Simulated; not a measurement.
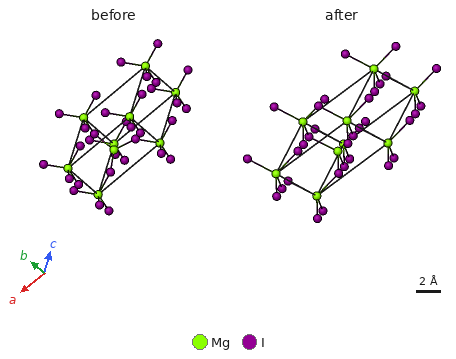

The structure of crystalline MgI2 (built on the SiO2-122 type type) before (left) and after (right) a relaxation, at one scale.

A ball-and-stick model of the cell of the calculation, seen from a free direction.

Theory: DFT, PBEsol, plane waves, PAW.

Input
```yaml
crystal:
  lattice:
    - [-3.32334071, 3.32334071, 4.90416495]
    - [3.32334071, -3.32334071, 4.90416495]
    - [3.32334071, 3.32334071, -4.90416495]
  atoms:
    - { symbol: Mg, position: [0.0, 0.0, 0.0] }
    - { symbol: Mg, position: [0.75, 0.25, 0.5] }
    - { symbol: I, position: [0.375, 0.22178613, 0.34678613] }
    - { symbol: I, position: [0.97178613, 0.625, 0.84678613] }
    - { symbol: I, position: [0.77821387, 0.125, 0.15321387] }
    - { symbol: I, position: [0.875, 0.02821387, 0.65321387] }
kpoints:
  mp_grid: { grid: [4, 4, 4] }
hamiltonian:
  xc: pbesol
scf:
  occupations: { method: fermi_dirac, width: 0.03 }
relax:
  f_tol: 0.01
  cell: {}
  max_steps: 120
```

Launched with:
```bash
dft run input.yaml --threads 2 --pin off --max-ram 29491MiB --backend cpu --events-out ev --progress --plain --runs-dir out
```

Q: What changed between the two?

A: The largest moves relative to the cell, 1.03 Å, are those of I3, I4, I5 and I6. I4 goes along [1 0 1]. Mg stays in place. The drawn cell changes as follows: a = b = c 6.793 → 7.489 Å (+10.3 %), α 121.4° → 129.4°, β 121.4° → 129.4°, γ 87.6° → 74.4°; the volume changes by +13.0 %. Among the contacts that change: I3–I6 3.564 → 4.592 Å, I3–I4 3.516 → 4.409 Å, Mg1–I3 2.163 → 2.738 Å. Bond angles that change, for instance: Mg1–I3–Mg2 145.4° → 106.1°, I3–Mg1–I6 110.9° → 114.0°. The space group stays I-42d (No. 122). After 13 accepted moves (15 points after the start) the energy has fallen by 2265 meV per atom. The largest force component goes from 5 to 0.00064 eV/Å. Pressure: 35.51 GPa at the start and 0.00 GPa at the end. The SCF was repeated twice at an unchanged geometry on a basis and grid sized afresh for the cell, which shifted the energy by 1.2 meV per atom at most. The run took 69 s on 2 threads of AMD EPYC 7R13 Processor (Zen 3), with other jobs on the host, peak memory 0.69 GiB.
